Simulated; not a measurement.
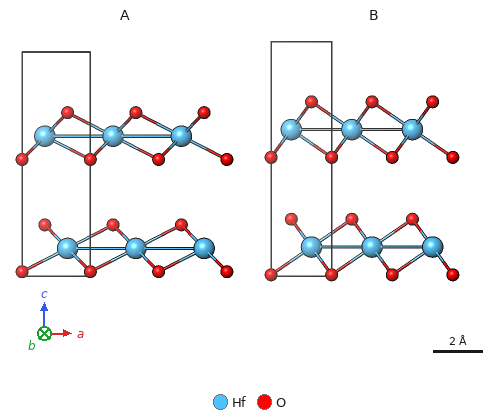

Two geometries of solid HfO$_{2}$ (built on the SnS2-186 type type), drawn at one scale. One is the start of a relaxation, the other its converged end. A ball-and-stick model of the cell of the calculation, repeated 3 × 1 × 1 with one cell outlined, seen along the b axis.

Level of theory: DFT, PBEsol, plane waves, PAW. Set-up: plane-wave cutoff 420 eV; k-point mesh 9 × 9 × 2; occupations fermi dirac; smearing width 0.03 eV; no spin polarisation; cell and atoms relaxed; force threshold 0.01 eV/Å; at most 120 steps.

Question: Which geometry has the lower energy?

Answer: Structure A is the relaxed one. The largest moves relative to the cell, 0.13 Å, are those of O atoms. Hf stays in place. Cell: a = b 2.864 → 3.227 Å (+12.7 %), c 9.612 → 9.186 Å (−4.4 %). Volume +21.3 %. Near-neighbour distances that change, for instance: Hf–Hf 2.864 → 3.227 Å, Hf–O 2.007 → 2.098 Å. Bond angles that change, for instance: Hf–O–Hf 91.0° → 100.5°. The space group stays P6_3mc (No. 186). Over 11 accepted moves (15 points after the start) the energy falls by 3.495 eV per cell of the calculation. Largest force component: 0.079 eV/Å at the start, 0.00098 eV/Å at the end. The pressure goes from 49.09 to 0.01 GPa. The SCF was repeated 4 times at an unchanged geometry on a basis and grid sized afresh for the cell, which shifted the energy by 0.230 eV per cell of the calculation at most.

Run time: the PBEsol relaxation behind this (6 atoms in its input) took 55 s (wall time) on 2 threads of Arm Neoverse V2, with a peak memory of 0.37 GiB. The command was `dft run input.yaml --threads 2 --pin off --max-ram 2211MiB --backend cpu --events-out ev --progress --plain --runs-dir out`. The host was shared with other jobs. The program was a development build.
